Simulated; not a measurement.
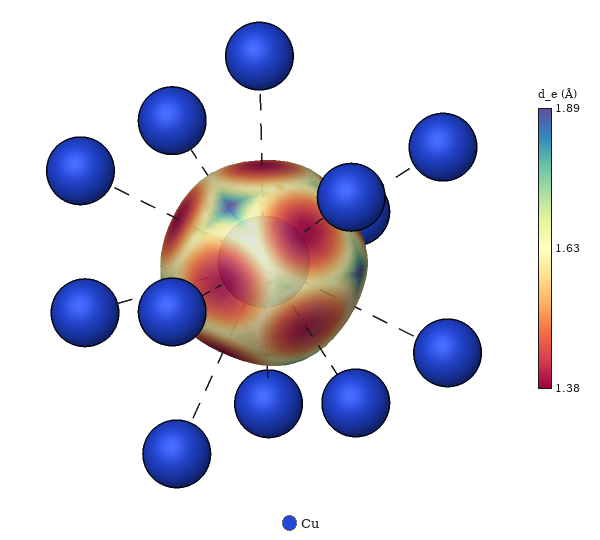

Hirshfeld surface computed for one Cu atom in Cu in space group P6_3/mmc, coloured by d_e. Dashed lines lead to the closest neighbours outside.

The surface is where the fragment's share of the procrystal density (the sum of the densities of spherically averaged neutral Hartree-Fock atoms) equals one half. d_i and d_e are the distances from the surface to the nearest nucleus inside and outside.

The cell is taken from the input geometry of an electronic-structure calculation (not necessarily at equilibrium); the starting structure was generated, so it need not be a known form of this composition.

```cif
data_structure
_symmetry_space_group_name_H-M 'P 1'
_symmetry_Int_Tables_number 1
_cell_length_a 2.5972
_cell_length_b 2.5972
_cell_length_c 4.2518
_cell_angle_alpha 90.000
_cell_angle_beta 90.000
_cell_angle_gamma 120.000
_cell_volume 24.84
loop_
_atom_site_label
_atom_site_type_symbol
_atom_site_fract_x
_atom_site_fract_y
_atom_site_fract_z
_atom_site_occupancy
Cu1 Cu 0.33333 0.66667 0.25000 1
Cu2 Cu 0.66667 0.33333 0.75000 1
```

> What is the shortest distance from the fragment to an atom outside it?

Cu–Cu, 2.60 Å.

> How is the surface shared among contacts (nearest atom inside ··· nearest atom outside)?

Cu···Cu 100 %. The surface faces 12 neighbours with more than 2 % of its area each: 12 Cu.

> Give the size and shape of the surface.

It encloses about 8.3 Å³, has an area of about 20 Å² and a globularity of 1.00 (1 for a sphere).

Timing: the run behind this (2 atoms in its input) took 5.6 s on 2 threads of Arm Neoverse V1. The host was shared, and the program was a development build.
